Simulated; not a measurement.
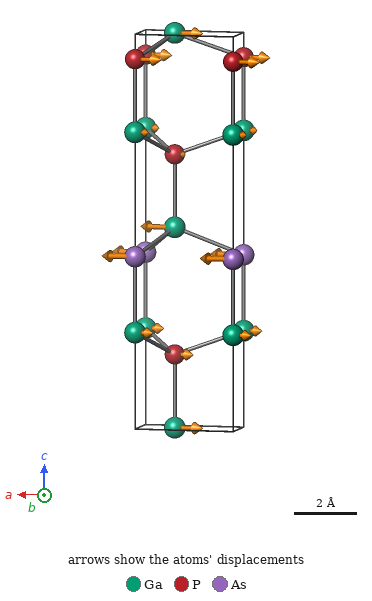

The lowest optical mode of solid Ga4AsP3 (a generated structure), space group P3m1 (No. 156), at the zone centre. The orange arrows are the displacements of the atoms (eigenvector over the root of the mass), of arbitrary overall length and sign. Style: ball-and-stick. Shown: the cell of the calculation, from a free direction.

Method: DFT PBE, scalar-relativistic, plane waves, PAW. Settings: plane-wave cutoff 420 eV; k-point mesh 12 × 12 × 2; occupations fixed; no spin polarisation.

Frequencies are those without the non-analytic (LO–TO) term.

Question: Is this crystal at a minimum with respect to the drawn distortion?

Answer: Yes: this softest mode has a real frequency, and so have all others here. That speaks for this wave vector alone: the rest of the zone isn't judged here. This is the E mode (doubly degenerate; one member of the set is drawn) at 56 cm⁻¹, the lowest optical level, infrared- and Raman-active by symmetry. All motion is along a; it mainly bends the Ga–P, As–Ga bonds; the kinetic energy is shared as Ga 58 %, As 31 %, P 11 %.

Time and hardware: the PBE phonon run behind this took 22 min of wall time on 4 threads of Intel Xeon Platinum 8259CL (Skylake/Cascade Lake), with a peak memory of 7.2 GiB. The host was shared, so the time is rough. The program was a development build.
